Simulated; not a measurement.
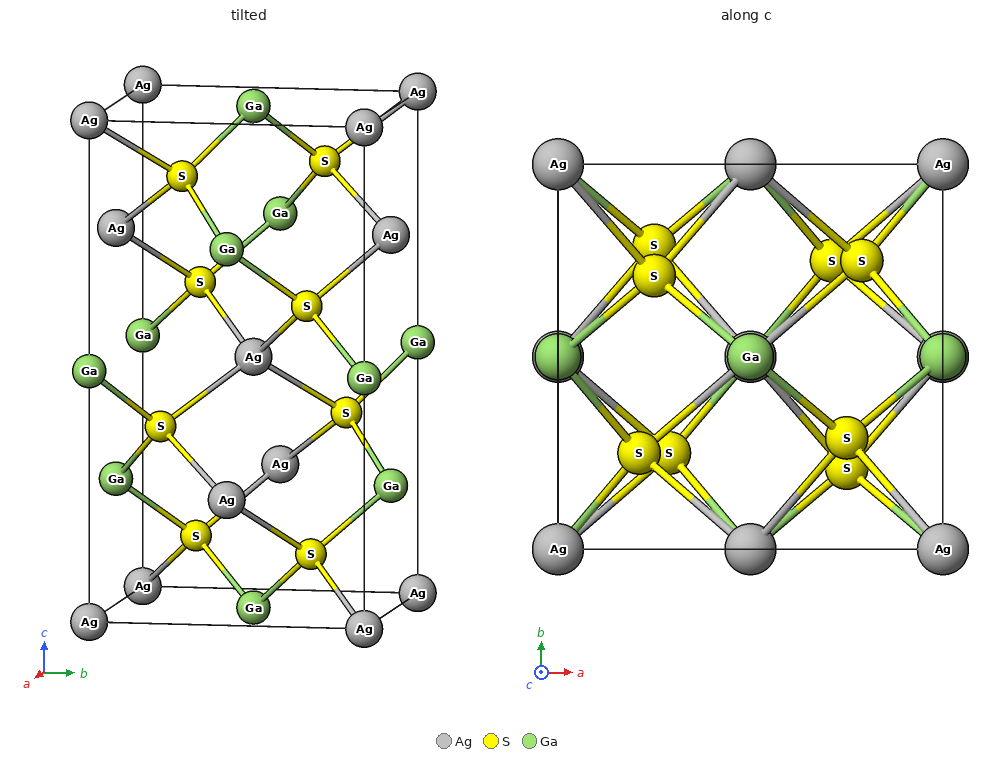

Structure drawing (ball-and-stick), viewed slightly off an axis and along the c axis. Atoms at the boundary of the conventional unit cell (the box) are drawn once for each face, edge or corner they touch.

GaAgS₂, chalcopyrite, space group I-42d (No. 122), a = 5.756 Å, b = 5.756 Å, c = 10.393 Å, α = 90.00°, β = 90.00°, γ = 90.00°. The cell started as a structure type filled with these elements by a generator (whether the compound takes this form wasn't checked). Earlier steps of the study may have refined or changed the cell and positions. The program was used for an electronic-structure calculation on it.

This one geometry was computed with an electronic-structure code (DFT, plane waves, PAW) at six levels of theory: PBE0, LDA, PBE with spin-orbit coupling, PBE, dielectric-dependent PBE0 (fraction 1/eps_inf of PBE) and r2SCAN. It was relaxed beforehand with r2SCAN.

### Which level gives the highest pressure at this volume, and what does that say about its equilibrium volume?

Highest: PBE with spin-orbit coupling (2.0 GPa) and PBE (2.0 GPa), which points to the largest equilibrium volume. Lowest, with the smallest volume: LDA (-3.9 GPa). Levels within 0.5 GPa of each other can't be told apart.

### How does the band gap change with the level of theory?

LDA: a gap of 0.87 eV, direct; PBE with spin-orbit coupling: a gap of 1.08 eV, direct; PBE: a gap of 1.09 eV, direct; r2SCAN: a gap of 1.57 eV, direct; dielectric-dependent PBE0 (fraction 1/eps_inf of PBE): a gap of 2.10 eV, direct; PBE0: a gap of 2.91 eV, direct.

### Collect the results in a table.

| level | cutoff (eV) | k-mesh of the run's cell | gap (eV) | pressure (GPa) |
| --- | --- | --- | --- | --- |
| PBE0 | 420 | 4×4×4 | 2.91 | 0.5 |
| LDA | 420 | 6×6×6 | 0.87 | -3.9 |
| PBE with spin-orbit coupling | 420 | 6×6×6 | 1.08 | 2.0 |
| PBE | 420 | 6×6×6 | 1.09 | 2.0 |
| dielectric-dependent PBE0 (fraction 1/eps_inf of PBE) | 420 | 4×4×4 | 2.10 | 1.2 |
| r2SCAN | 500 | 6×6×6 | 1.57 | 0.0 |

Gaps are taken on the k-mesh, the band path or extra points of each run.

Time and hardware: 6 timed runs behind this (inputs of 8 atoms) took 3.5 s to 2 min of wall time each (median 16 s), on 4 threads of Intel Xeon 6975P-C (Granite Rapids). Of these: LDA single point, 3.5 s; PBE band structure, 6.5 s; r2SCAN single point, 7.1 s; PBE0 single point, 91 s. Launch command: `dft run input.yaml --threads 4 --pin off --max-ram 7372MiB --backend cpu --events-out ev --progress --plain --runs-dir out`. The times give a sense of scale, and aren't a controlled comparison. The hosts were shared, and the program was a development build.
